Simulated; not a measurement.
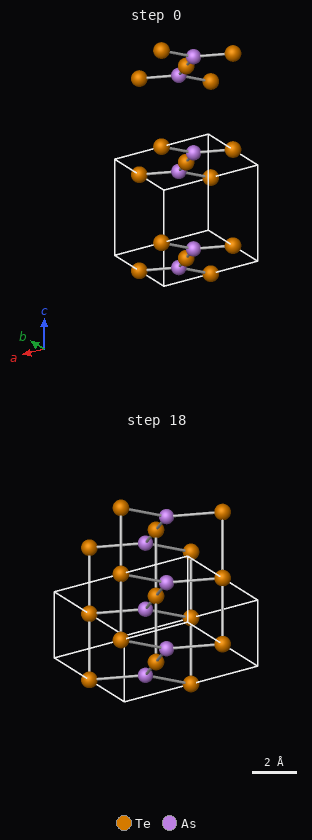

The structure of solid Te₃As₂ (a generated structure, set up in P6/mmm) (coarse preliminary run) before (top) and after (bottom) a relaxation, at one scale.

A ball-and-stick model of the cell of the calculation, repeated 1 × 1 × 2 with one cell outlined, seen from a free direction.

Level of theory: DFT PBE, scalar-relativistic, plane waves, PAW. Settings: plane-wave cutoff 420 eV; k-point mesh 3 × 3 × 4; occupations gaussian; smearing width 0.1 eV; no spin polarisation; cell and atoms relaxed; force threshold 0.04 eV/Å; at most 70 steps.

Summarise the run.

Answer. The energy falls by 35.941 eV per cell of the calculation in 16 accepted moves (18 points after the start). All forces vanish by symmetry, so only the cell relaxes. Pressure: 92.57 GPa at the start and 0.24 GPa at the end. The SCF was repeated twice at an unchanged geometry on a basis and grid sized afresh for the cell, which shifted the energy by 1.290 eV per cell of the calculation at most. The atoms keep their places relative to the cell (all moves are under 0.005 Å). The volume changes by +39.0 %, with a = b 6.618 → 9.409 Å (+42.2 %), c 4.494 → 3.090 Å (−31.3 %). Among the contacts that change: As–As 4.494 → 3.090 Å, Te–Te 4.494 → 3.090 Å, Te–Te 3.309 → 4.704 Å, As–Te 1.910 → 2.716 Å. The space group stays P6/mmm (No. 191).

Cost: the PBE cell relaxation behind this (5 atoms in its input) took 4.3 min of wall time on one thread of Intel Xeon at 2.5 GHz (Skylake/Cascade Lake), with a peak memory of 0.52 GiB. Command: `dft run input.yaml --threads 1 --pin off --max-ram 2560MiB --backend cpu --events-out ev --progress --plain --runs-dir out`. The host was shared with other jobs. The program was a development build.
